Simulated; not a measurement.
System: CdI2-type BeI2, space group P-3m1, 3 atoms in the cell, relaxed with r2SCAN+rVV10.

```xyz
3
Lattice="3.8331 0.0000 0.0000 -1.9165 3.3195 0.0000 0.0000 0.0000 6.6576" Properties=species:S:1:pos:R:3 pbc="T T T"
Be    0.0000    0.0000    0.0000
I     0.0000    2.2130    1.5152
I     1.9165    1.1065    5.1425
```

Computed with an electronic-structure code: PBE, built-in PAW set, no spin polarisation, no spin-orbit coupling, 12×12×4 k mesh, 420 eV cutoff.

Predict the main features of the band structure and density of states. The path is Γ–M–K–Γ–A–L–H–A|L–M|H–K.

The bands leave a gap. The gap along this path is 2.42 eV and indirect, from the valence-band top between Γ and M to the conduction-band bottom between L and M; the smallest direct gap is 2.98 eV, between L and M. At L the lowest conduction band lies only 0.03 eV higher. The direct gaps are 3.00 eV at M, 4.27 eV at A and 3.95 eV at Γ. Within the window shown, the tallest peak of the filled states lies 0.8 eV under the valence-band top, at about 3.9 states per eV and cell.

Spin-orbit coupling is left out, which matters for I. LDA, GGA and most meta-GGA functionals understate gaps. The cell was built by a generator and needn't be a form met in nature.

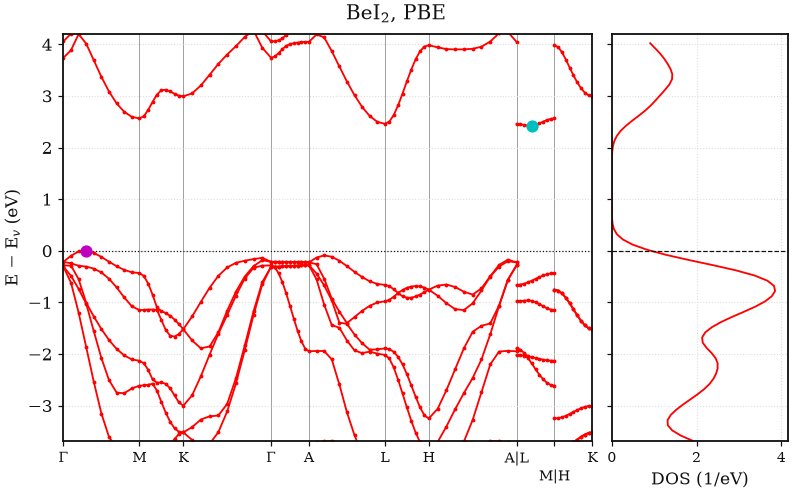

Band structure and density of states. Energies are counted from the top of the valence band. The DOS curve is built from the levels of the k mesh with Gaussians 0.55 eV wide, which also blur the band edges; ripples of that width can come from the mesh.

Run time: the PBE band structure behind this (3 atoms in its input) took 3.5 s of wall time on 2 threads (processor not recorded). Command: `dft run input.yaml --threads 2 --pin off --max-ram 2211MiB --backend cpu --events-out ev --progress --plain --runs-dir out`. The program was a development build.
